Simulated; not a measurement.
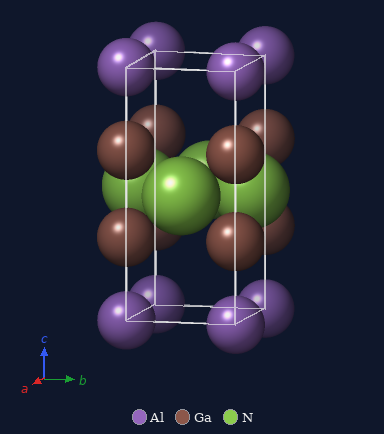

Structure drawing (space-filling), viewed slightly off an axis. The parallelepiped is the conventional unit cell. Cell: a = 3.32 Å, b = 3.32 Å, c = 7.53 Å, α = 90.00°, β = 90.00°, γ = 90.00°.

Its origin is a random cell made by a generator, so it need not be a real form of the compound. Earlier steps of the study, as a rule a relaxation of our own, may have changed the cell and positions, so they can lie some per cent off the listed ones. It was run through an electronic-structure code as a DFT input.

Question: What is this?

Answer: Formula: AlGa₂N₂. The symmetry is that of P4/mmm (No. 123), on a primitive tetragonal lattice. In the cell are 1 Al, 2 Ga, 2 N, which makes 1 formula unit.

Method used: DFT PBE, scalar-relativistic, plane waves, PAW. It ran with a basis cut at 420 eV, a 12×12×6 sampling of the Brillouin zone, Gaussian smearing of 0.1 eV, no spin polarisation.

Question: Is it conducting or gapped at this level?

Answer: No gap: in this calculation bands cross the Fermi level.

Question: Predict the Bader charges.

Answer: Al +0.70 e; Ga +0.66 e; N -1.01 e.

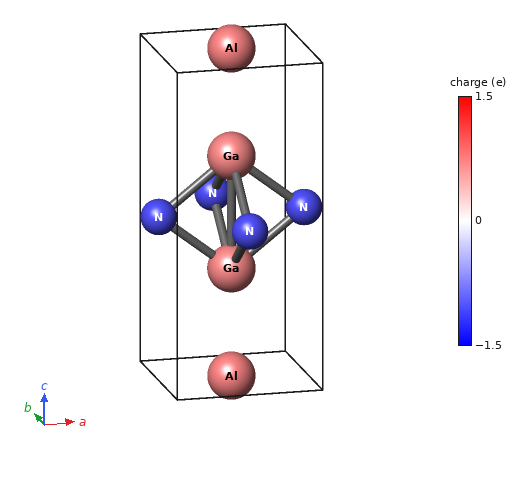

The atoms coloured by those charges. The run's cell of 5 atoms is drawn, so axes and origin can differ from the first picture.

Question: Is the structure relaxed at this level of theory?

Answer: Yes. The largest force is 0.01 eV/Å. The pressure is 0.0 GPa, close to zero.

The PBE single point behind this (5 atoms in its input) took 2.9 min on one thread of Intel Xeon at 2.5 GHz (Skylake/Cascade Lake), with a peak memory of 0.59 GiB. Launch command: `dft run input.yaml --threads 1 --pin off --max-ram 2560MiB --backend cpu --events-out ev --progress --plain --runs-dir out`. The host was shared, so the time is rough. The program was a development build.
